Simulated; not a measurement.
# Single-point calculation of B₄N₄O (part 1 of 2)

System: B₄N₄O (slab, 9 atoms in the cell).
Method: DFT, PBE, dispersion d3bj, plane waves, PAW, PAW set soft_1, spin-polarised.

Figures and captions count atoms from 1; the log counts them from 0 in places.

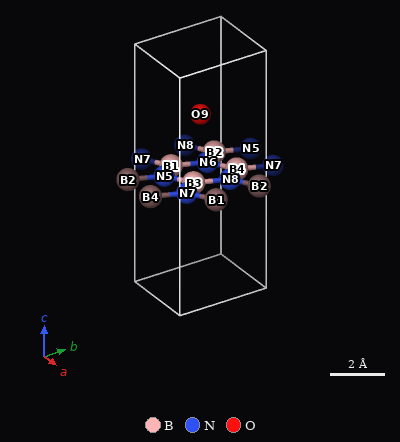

The input geometry (ball-and-stick view of the cell of the calculation, with the vacuum cut short, seen slightly off an axis; neighbours outside the cell are drawn fainter; atoms are numbered from 1 in the order of the input).

## The input
```yaml
crystal:
  lattice:
    - [5.0163563794, 1.0e-10, 0.0]
    - [-2.5081781898, 4.344292059, 0.0]
    - [0.0, 0.0, 15.5]
  atoms:
    - { symbol: B, position: [0.1666666667, 0.3333333333, 0.2580645161] }
    - { symbol: B, position: [0.1666666667, 0.8333333333, 0.2580645161] }
    - { symbol: B, position: [0.6666666667, 0.3333333333, 0.2580645161] }
    - { symbol: B, position: [0.6666666667, 0.8333333333, 0.2580645161] }
    - { symbol: "N", position: [0.3333333333, 0.1666666667, 0.2580645161] }
    - { symbol: "N", position: [0.3333333333, 0.6666666667, 0.2580645161] }
    - { symbol: "N", position: [0.8333333333, 0.1666666667, 0.2580645161] }
    - { symbol: "N", position: [0.8333333333, 0.6666666667, 0.2580645161] }
    - { symbol: O, position: [0.5, 0.5, 0.4048444921], spin: 2.0 }
kpoints:
  mp_grid: { grid: [6, 6, 1] }
hamiltonian:
  xc: pbe
  pseudopotentials: { kind: paw, paw: { folder: soft_1 } }
  dispersion: d3bj
scf:
  occupations: { method: gaussian, width: 0.05 }
  initial_density: { chi_scale: 0.1 }
  mixing: { algorithm: broyden, beta: 0.1 }
output:
  forces: true
  eigenvalues: true
magnetization:
  spin_polarized: true
efield:
  axis: 3
  dipole_correction: true
  ramp_width: 0.04
```

Launch command:
```bash
dft run input.yaml --threads 1 --pin off --max-ram 3072MiB --backend cpu --events-out ev --progress --plain --runs-dir out
```

## What the program printed
```
Engine: dft, x86_64-unknown-linux-gnu
Pseudopotentials: kind: paw
Pseudopotential: B, paw, valence charge 3, recommended cutoff 420 eV (normal), [file]
Pseudopotential: N, paw, valence charge 5, recommended cutoff 420 eV (normal), [file]
Pseudopotential: O, paw, valence charge 6, recommended cutoff 420 eV (normal), [file]
Functional definition: PBE
  parameter kappa = 0.804
  parameter beta = 0.06672455060314922
  exchange = pbe_x(kappa = kappa, mu = beta*pi^2/3)
  correlation = pbe_c(beta = beta)
Crystal: 9 atoms, lattice volume = 337.784 Å³
Basis set: ecut = 420 eV, 6645 PW (Γ), exchange–correlation on 72×72×216 points (8 copies of the dense FFT grid, shifted against one another)
Bands: 29, of which v1, the nominal top of the filled ones, is band 19 counted from 1 (18 counted from 0)
Symmetry: 6 space group operations
k-points: 7 of 36 (time reversal used)
Non-local potential: B, projectors of the file, l = 0: 2, l = 1: 2, l = 2: 1
Non-local potential: N, projectors of the file, l = 0: 2, l = 1: 2, l = 2: 1
Non-local potential: O, projectors of the file, l = 0: 2, l = 1: 2, l = 2: 1
PAW form: soft (Blöchl's): semilocal exchange-correlation on the pseudo side does not see the compensation charge
PAW one-centre angular grid: B, 110 points (default); XC on 64 Gauss nodes
PAW one-centre angular grid: N, 110 points (default); XC on 64 Gauss nodes
PAW one-centre angular grid: O, 110 points (default); XC on 64 Gauss nodes
Starting moments: Σ|m| = 2 μB on 1 of 9 sites
Initial wavefunctions: pseudopotential atomic-orbital guess
Functional: x = pbe(κ = 0.804, μ = 0.2195149727645171), c = pbe(β = 0.06672455060314922)
```

Timing: the run behind this (9 atoms in its input) took 19 s (wall time) on one thread of Intel Xeon Platinum 8259CL (Skylake/Cascade Lake), with a peak memory of 0.57 GiB. The host was shared, so the time is rough. The program was a development build.
